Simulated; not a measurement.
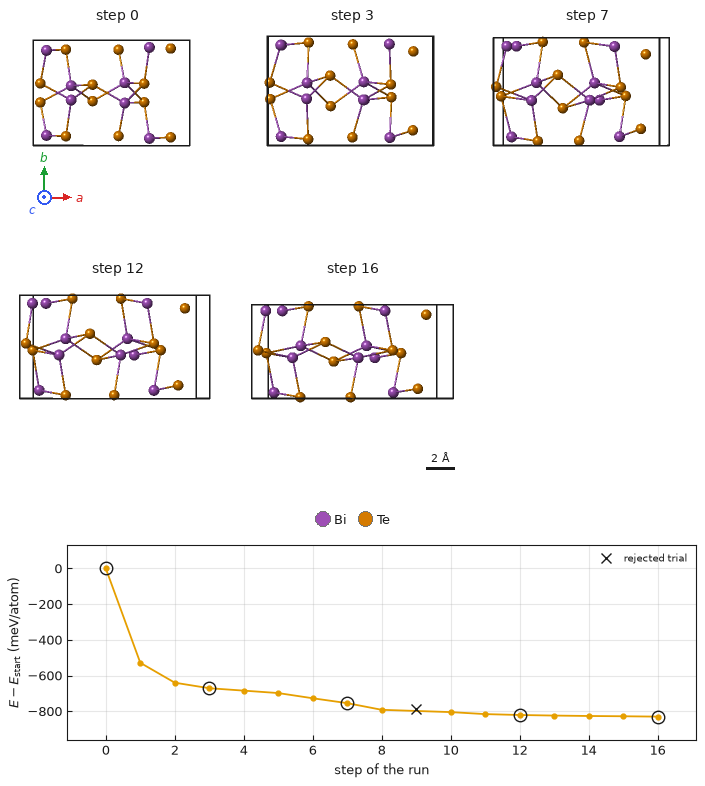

Frames of a relaxation of solid Bi2Te3 (built on the Al2S3-9 type type), marked on the history of the run. Style: ball-and-stick. Shown: the conventional cell (2 times the calculation's cell), along the c axis. Lengths and directions refer to the drawn axes.

Theory: DFT, PBEsol, plane waves, PAW. Settings: plane-wave cutoff 420 eV; k-point mesh 4 × 4 × 4; occupations fermi dirac; smearing width 0.03 eV; no spin polarisation; cell and atoms relaxed; force threshold 0.01 eV/Å; at most 120 steps.

Question: What happens along the run?

Answer: The run was cut off at its time limit before the relaxation converged, so the last structure is only a point on the way. Over 15 accepted moves (16 points after the start) the energy falls by 830 meV per atom. The largest force component goes from 3.2 to 0.027 eV/Å. Pressure: 18.67 GPa at the start and −0.06 GPa at the end. The line search rejected the trial step at point 9 of the run, counted from 0. The largest moves relative to the cell, 1.00 Å, are those of Te atoms. Largest moves by element: Te 1.00 Å, Bi 0.58 Å. Cell: a 13.349 → 16.030 Å (+20.1 %), b 7.663 → 6.814 Å (−11.1 %), c 8.332 → 8.511 Å (+2.1 %), β 121.4° → 131.0°. Volume −3.5 %. Near-neighbour distances that change, for instance: Bi–Te 4.402 → 3.066 Å, Bi–Te 4.479 → 3.227 Å, Te–Te 4.551 → 3.485 Å, Te–Te 4.513 → 3.484 Å. New near contacts form, among them: Bi–Te (4.40 → 3.07 Å), Bi–Te (4.48 → 3.23 Å). Bond angles that change, for instance: Te–Bi–Te 106.2° → 148.1°, Te–Bi–Te 114.2° → 148.1°, Bi–Te–Bi 114.6° → 84.5°. The space group (tolerance 0.01 Å) goes from Cc (No. 9) to C2/c (No. 15). From step 0 to 3: Te atoms move most (0.54 Å), volume +14.1 %, energy −671 meV per atom. From step 3 to 7: Te atoms move most (0.63 Å), volume −9.0 %, energy −83.6 meV per atom. From step 7 to 12: Te atoms move most (0.30 Å), volume −1.7 %, energy −66.4 meV per atom. From step 12 to 16: Te atoms move most (0.16 Å), volume −5.5 %, energy −9.1 meV per atom.

```
step  E − E(0), meV/atom  largest force component, eV/Å  pressure, GPa  volume, Å³/atom      note
   0                0.00                         3.1772          18.67           36.353          
   1             -528.38                         1.1399           5.65           40.918          
   2             -639.82                         0.5477           1.45           41.936          
   3             -670.74                         0.2065          -0.38           41.481          
   4             -684.27                         0.1945          -0.96           39.814          
   5             -697.91                         0.2415          -1.04           38.816          
   6             -727.00                         0.4408          -1.51           38.153          
   7             -754.33                         0.5538          -1.39           37.742          
   8             -791.68                         0.6045          -0.11           36.833          
   9             -786.62                         0.4326           0.78           38.074  rejected
  10             -804.54                         0.3760           0.23           37.005          
  11             -815.73                         0.1241           0.17           36.881          
  12             -820.74                         0.0825          -0.33           37.105          
  13             -823.94                         0.1234          -0.45           36.487          
  14             -826.31                         0.0975          -0.24           35.955          
  15             -827.83                         0.1006           0.10           34.543          
  16             -829.86                         0.0267          -0.06           35.068
```

The PBEsol relaxation behind this (10 atoms in its input) was stopped at its time limit after 5.7 min of wall time on 4 threads of Arm Neoverse V1, with a peak memory of 1.4 GiB. Launch command: `dft run input.yaml --threads 4 --pin off --max-ram 4608MiB --backend cpu --events-out ev --progress --plain --runs-dir out`. The host was shared with other jobs. The program was a development build.
